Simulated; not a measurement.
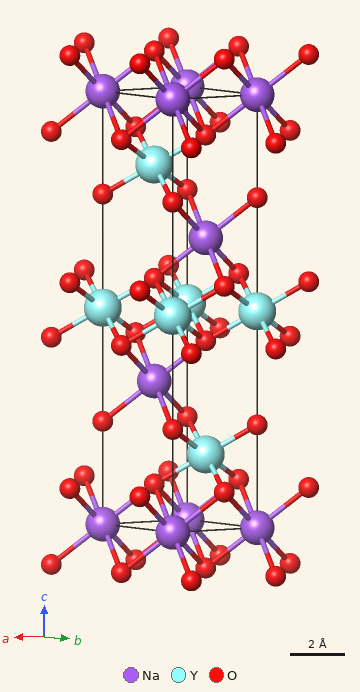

The starting point is a crystal of NaYO₂ (a generated structure, set up in R-3m) at its r2SCAN-relaxed geometry. Style: ball-and-stick. Shown: the conventional cell (3 times the calculation's cell), from a free direction. Lengths and directions refer to the drawn axes.

The calculation used an electronic-structure code, DFT, r2SCAN, plane waves, PAW. (plane-wave cutoff 500 eV; k-point mesh 8 × 8 × 8; occupations fixed; no spin polarisation)

Change: All lengths are scaled by −2.0 % (volume −5.9 %). The atoms were relaxed with r2SCAN under that strain, and this is a single point on that geometry.

**Predict the response.**

It costs 15.8 meV per atom. Pressure: 0.0 GPa before, 6.6 GPa after. The principal stresses (compression positive) are 4.5 GPa along c and 7.6 GPa across it. The forces stay under 0.01 eV/Å. Near-neighbour distances before and after: Na–O 2.520 → 2.448 Å, O–Y 2.287 → 2.259 Å. The space group stays R-3m (No. 166).

Drawn alike, the variant:

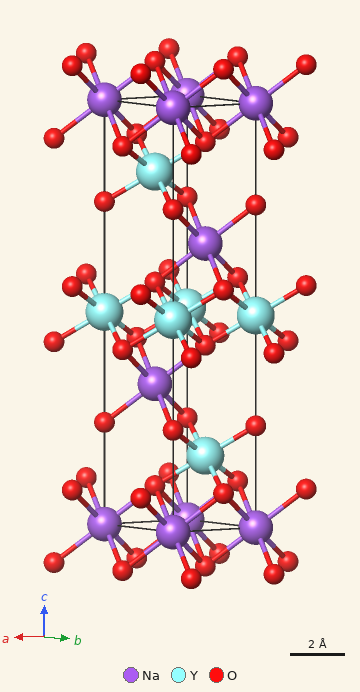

Of two timed runs behind this (r2SCAN single point; inputs of 4 atoms), the shorter took 12 s of wall time and the longer 17 s, on 2 threads (processor not recorded). Launch command: `dft run input.yaml --threads 2 --pin off --max-ram 2211MiB --backend cpu --events-out ev --progress --plain --runs-dir out`. The program was a development build.
